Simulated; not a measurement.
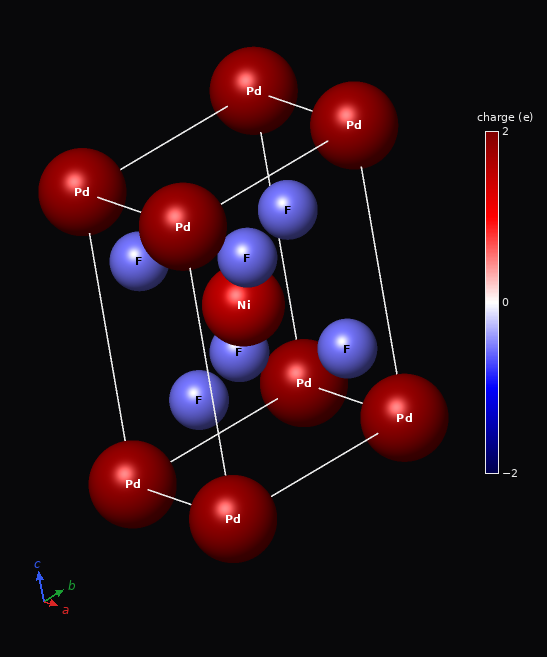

Crystal structure, spheres-only style, seen slightly off an axis. The edges of the simulation cell are marked. The atoms of this NiPdF6 cell are coloured by their Bader charge.

Computational set-up: DFT, PAW plane waves, PBE, a plane-wave cutoff of 420 eV, a 6×6×6 grid in reciprocal space, Fermi-Dirac smearing of 0.1 eV, no spin polarisation (a spin-restricted run, not always the ground state).

> Which way does the charge move?

Most positive: Pd; most negative: F. Charges: about Ni +1.5 e; Pd +1.8 e; F -0.5 e.

Provenance: a generated cell, made by putting these elements into a known structure type (the compound may or may not exist in this form); not relaxed. An electronic-structure calculation with the program was run on it.

At this level of theory the cell isn't at rest (compressed, at 5 GPa and force components up to 1.1 eV/Å), so its distances can differ from those at equilibrium, the more so the softer the solid.

The run behind this (8 atoms in its input) took 71 s (wall time) on one thread (processor not recorded). The program was a development build.
